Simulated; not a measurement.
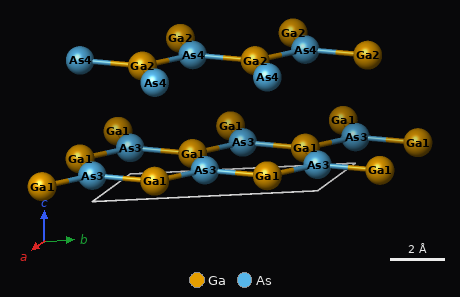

A free-standing layer of GaAs (a generated structure, set up in P3m1) (coarse preliminary run), before the relaxation. A ball-and-stick model of the 1 × 2 repeat of the cell, outlined in the plane, without the vacuum, seen from a free direction.

Computed with DFT PBE+D3(BJ), scalar-relativistic, plane waves, PAW.

Input file:
```yaml
crystal:
  lattice:
    - [4.24980426, 0.0, 0.0]
    - [-2.12490213, 3.68043919, 0.0]
    - [0.0, 0.0, 18.0]
  atoms:
    - { symbol: Ga, position: [0.33333333, 0.66666667, 0.395] }
    - { symbol: Ga, position: [0.66666667, 0.33333333, 0.605] }
    - { symbol: As, position: [0.0, 0.0, 0.395] }
    - { symbol: As, position: [0.33333333, 0.66666667, 0.605] }
  periodic: [true, true, false]
basis:
  ecutwfc: 420
kpoints:
  mp_grid: { grid: [6, 6, 1] }
hamiltonian:
  xc: pbe
  dispersion: d3bj
scf:
  occupations: { method: gaussian, width: 0.1 }
  lower_state_search: "off"
output:
  forces: true
  stress: true
  eigenvalues: true
relax:
  adjacent_minimum: "off"
  f_tol: 0.04
  max_steps: 70
  cell: { stress_2d_tol: 0.16 }
```

Run as
```bash
dft run input.yaml --threads 1 --pin off --max-ram 2560MiB --backend cpu --events-out ev --progress --plain --runs-dir out
```

Predict the outcome.

After 6 accepted moves (9 points after the start) the energy has fallen by 0.678 eV per cell of the calculation. The largest force component goes from 0.19 to 0.014 eV/Å. The line search rejected the trial steps at points 4, 6 of the run, counted from 0. The SCF was repeated once at an unchanged geometry on a basis and grid sized afresh for the cell, which shifted the energy by 1.8 meV per cell of the calculation at most. Ga1 moves most relative to the cell and the layer's centre: 0.55 Å along the normal (+c). Largest moves by element: Ga 0.55 Å, As 0.53 Å. In the plane the drawn cell goes a 4.250 → 4.034 Å (−5.1 %), b 8.500 → 8.068 Å (−5.1 %). Near-neighbour distances that change, for instance: Ga1–As4 3.780 → 2.698 Å, Ga2–As4 2.454 → 2.419 Å, Ga1–As3 2.454 → 2.429 Å. New near contacts form, among them: Ga1–As4 (3.78 → 2.70 Å). Among the angles between lasting bonds that change: As3–Ga1–As3 120.0° → 112.3°, Ga1–As3–Ga1 120.0° → 112.3°, Ga2–As4–Ga2 120.0° → 113.0°. The program noted that it reset the height of the cell.

Final geometry:

```
CELL_PARAMETERS angstrom
4.03387 0.00000 0.00000
-2.01693 3.49343 0.00000
0.00000 0.00000 31.36000
ATOMIC_POSITIONS crystal
Ga 0.33333 0.66667 0.24426
Ga 0.66667 0.33333 0.35112
As 0.00000 0.00000 0.22230
As 0.33333 0.66667 0.33028
```

The end point in the same view:

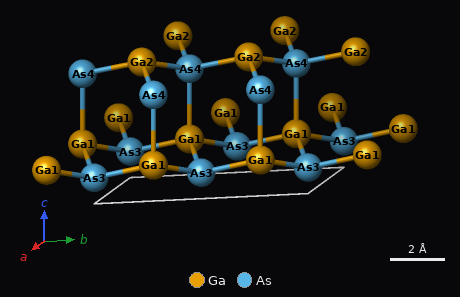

Timing: the PBE+D3(BJ) cell relaxation behind this (4 atoms in its input) took 4.1 min (wall time) on one thread of Intel Xeon at 2.5 GHz (Skylake/Cascade Lake), with a peak memory of 0.62 GiB. The host was shared, so the time is rough. The program was a development build.
